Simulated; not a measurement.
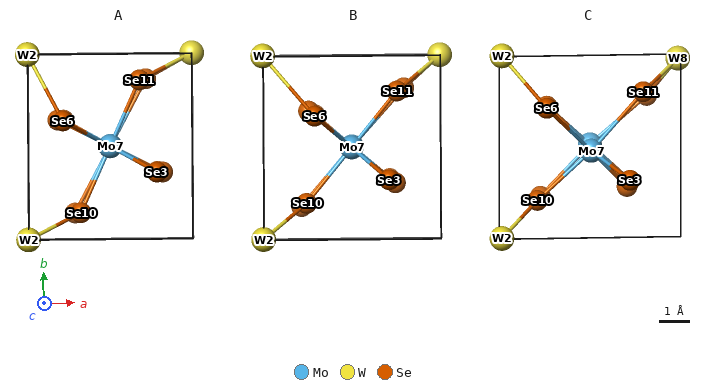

3 geometries from one relaxation of solid MoWSe4 (built on the AlSbO4-65 type type), in shuffled order. A ball-and-stick model of the cell of the calculation, reduced to other axes, seen along the c axis. Lengths and directions refer to the drawn axes.

Case: shaken.

Level of theory: DFT, PBEsol, plane waves, PAW. Settings: plane-wave cutoff 420 eV; k-point mesh 4 × 4 × 4; occupations fermi dirac; smearing width 0.05 eV; no spin polarisation; cell and atoms relaxed; force threshold 0.01 eV/Å; at most 120 steps.

Q: Put them in the order of the run, from the start to the converged end.

A: C, B, A. They are steps 0, 7, 16, at +271 meV per atom, +106 meV per atom relative to the last. A Se atom moves most relative to the cell: 0.81 Å along [3 2 0]. By element the largest moves are Se 0.81 Å, W 0.29 Å, Mo 0.15 Å. Cell: a 6.149 → 5.559 Å (−9.6 %), b 6.184 → 6.276 Å (+1.5 %), c 6.675 → 6.610 Å (−1.0 %), α 89.5° → 90.0°, β 89.6° → 90.0°, γ 89.1° → 89.9°. Volume −9.1 %. Some distances before and after: Se–Se 4.440 → 2.699 Å, Se–Se 4.376 → 2.693 Å, Se–Se 4.544 → 2.985 Å, Se–Se 4.183 → 2.965 Å. Among the angles between lasting bonds that change: Mo–Se–W 148.1° → 124.9°, Mo–Se–W 145.4° → 129.1°, Mo–Se–W 140.3° → 124.9°. The space group (tolerance 0.01 Å) goes from P1 (No. 1) to P2 (No. 3). The energy falls by 271 meV per atom in 13 accepted moves (16 points after the start). Largest force component: 3.1 eV/Å at the start, 0.0094 eV/Å at the end. Pressure: 2.85 GPa at the start and −0.01 GPa at the end. The line search rejected the trial steps at points 4, 12 of the run, counted from 0. At 1 point the geometry stayed and the basis and grid were re-selected for the new cell (energy shift of 0.2 meV per atom at most each time). The run took 75 s on 1 × NVIDIA H100 80GB HBM3 with 2 threads of AMD EPYC 7R13 Processor (Zen 3), with other jobs on the host, peak memory 1.3 GiB.
